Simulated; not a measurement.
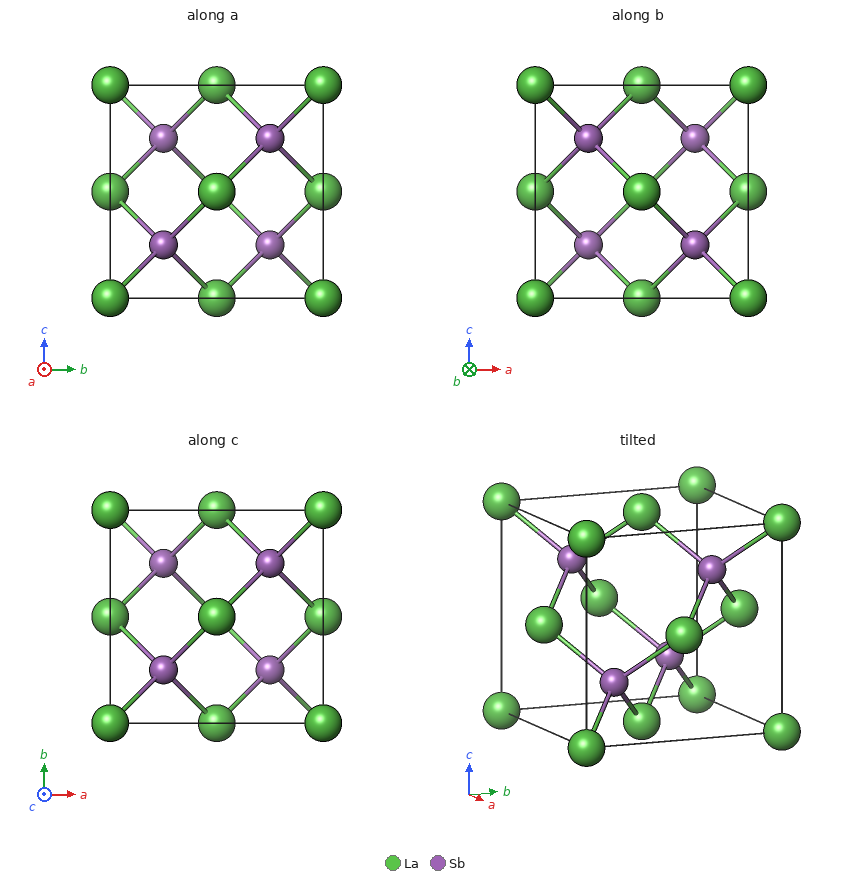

Drawn in the ball-and-stick manner and seen along the a axis, along the b axis, along the c axis and slightly off an axis. Atoms at the boundary of the conventional unit cell (the box) are drawn once for each face, edge or corner they touch.

Lattice parameters: a = 7.2763 Å, b = 7.2763 Å, c = 7.2763 Å, α = 90.000°, β = 90.000°, γ = 90.000°.

> Express the structure as a CIF with its space group and independent sites.

```cif
data_structure
_symmetry_space_group_name_H-M 'F -4 3 m'
_symmetry_Int_Tables_number 216
_cell_length_a 7.2763
_cell_length_b 7.2763
_cell_length_c 7.2763
_cell_angle_alpha 90.000
_cell_angle_beta 90.000
_cell_angle_gamma 90.000
_cell_volume 385.24
loop_
_atom_site_label
_atom_site_type_symbol
_atom_site_symmetry_multiplicity
_atom_site_Wyckoff_symbol
_atom_site_fract_x
_atom_site_fract_y
_atom_site_fract_z
_atom_site_occupancy
La1 La 4 a 0.0000 0.0000 0.0000 1
Sb1 Sb 4 d 0.2500 0.2500 0.7500 1
```

Provenance: a structure type filled with these elements by a generator (whether the compound takes this form wasn't checked). Earlier steps of the study may have refined or changed the cell and positions. It went into a calculation with the program.

Run time: a run of the r2SCAN single point behind this (2 atoms in its input) took 8.7 s of wall time on 2 threads (processor not recorded). The program was a development build.
